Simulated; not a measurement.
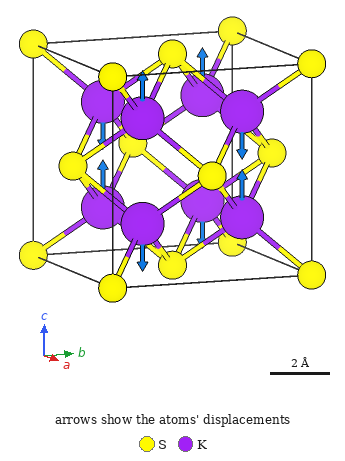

One vibrational mode of solid K$_{2}$S (a generated structure) at a fixed volume at the zone centre. Displacements are drawn as blue arrows; their common scale and sign are arbitrary. The picture is a ball-and-stick view of the conventional cell (4 times the calculation's cell), seen slightly off an axis. Lengths and directions refer to the drawn axes.

Theory: DFT LDA, scalar-relativistic, plane waves, PAW. Settings: plane-wave cutoff 420 eV; k-point mesh 6 × 6 × 6; occupations fixed; no spin polarisation.

Frequencies are those without the non-analytic (LO–TO) term.

Describe the mode and give its frequency.

This is the T₂g mode (triply degenerate; one member of the set is drawn) at 3.79 THz, the lowest optical level, Raman-active by symmetry. The S atoms stay at rest; atoms of one kind move against one another, with no net shift of their sublattice.

Cost: the LDA phonon run behind this took 2 min (wall time) on one thread (processor not recorded). Launch command: `dft run input.yaml --threads 1 --pin off --max-ram 1228MiB --backend cpu --events-out ev --progress --plain --runs-dir out`. The program was a development build.
